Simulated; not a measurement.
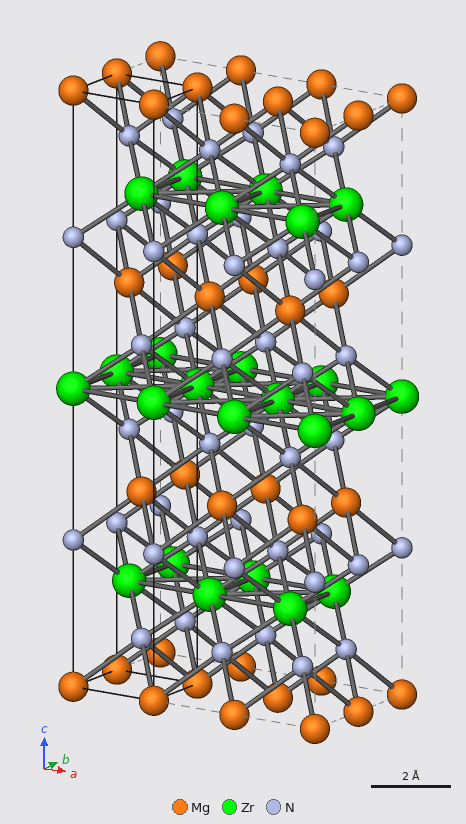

The image is a ball-and-stick drawing of a crystal, viewed slightly off an axis. The picture spans 3×2×1 cells, one conventional unit cell being drawn with solid lines.

MgZrN₂, space group R-3m (No. 166), a = 3.21 Å, b = 3.21 Å, c = 15.38 Å, α = 90.00°, β = 90.00°, γ = 120.00°.

All computed values are from the program, DFT, r2SCAN, plane waves, PAW. Settings: plane waves up to 500 eV, k-points about 0.23 Å⁻¹ apart, no spin polarisation.

> Metal or not?

A semiconductor at this level, with a gap of 1.45 eV, indirect; the smallest direct gap is 2.49 eV.

> What is the pressure at this volume?

The computed pressure is 0.0 GPa, close to zero.

The initial geometry was a structure type filled with these elements by a generator (whether the compound takes this form wasn't checked). Earlier steps of the study may have refined or changed the cell and positions. An electronic-structure calculation with the program was run on it.

Time and hardware: the r2SCAN single point behind this (4 atoms in its input) needed 12 s on 2 threads (processor not recorded). The program was a development build.
